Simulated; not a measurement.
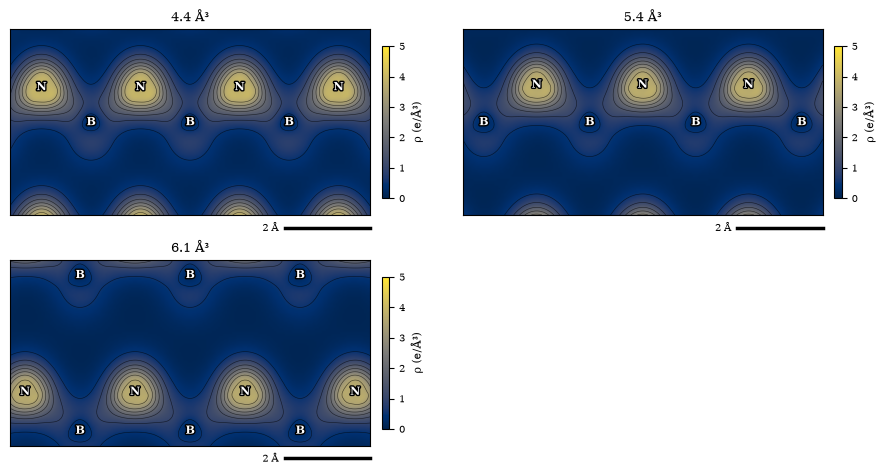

BN. The valence electron density of cells scaled evenly to different volumes (given per atom above each panel), on the (11̄0) plane of each (indices in the axes of the cell below), at one length scale and on one colour scale.

A generated structure, not necessarily the stable one.

Theory: DFT PBEsol, scalar-relativistic, plane waves, PAW.

In a PAW calculation such maps are meaningful between the atoms, not at the nuclei.

The largest cell:

```xyz
2
Lattice="0.0000 1.8255 1.8255 1.8255 0.0000 1.8255 1.8255 1.8255 0.0000" Properties=species:S:1:pos:R:3 pbc="T T T"
B     0.0000    0.0000    0.0000
N     0.9127    0.9127    0.9127
```

| volume (Å³/atom) | B–N contact in the plane (Å) | ρ at its midpoint (e/Å³) | pressure (GPa) | gap on the mesh (eV) | 
| --- | --- | --- | --- | --- |
| 4.43 | 1.422 | 1.919 | 178.4 | 4.56 | 
| 4.91 | 1.472 | ? | ? | ? | 
| 5.43 | 1.523 | 1.549 | 33.5 | 4.37 | 
| 6.08 | 1.581 | 1.371 | −13.5 | 4.26 | 

### What values belong in the row with question marks?

Over the known rows ln ρ falls by 2.12 per Å of B–N distance (a least-squares line), which gives 1.726 e/Å³ at 1.472 Å; the calculation gives 1.721 e/Å³. For the pressure, a straight line in volume between the neighbouring rows gives 108.8 GPa; the calculation gives 94.2, lower because pressure rises ever faster on compression. For the gap on the mesh, a straight line in volume between the neighbouring rows gives 4.47 eV; the calculation gives 4.47.

Cost: 4 timed runs behind this (PBEsol single point; inputs of 2 atoms) took 0.45 to 0.56 s of wall time each, on one thread of AMD EPYC 9R45 (Zen 5). Launch command: `dft run input.yaml --threads 1 --pin off --max-ram 4096MiB --backend cpu --events-out ev --progress --plain --runs-dir out`. The hosts were shared, and the program was a development build.
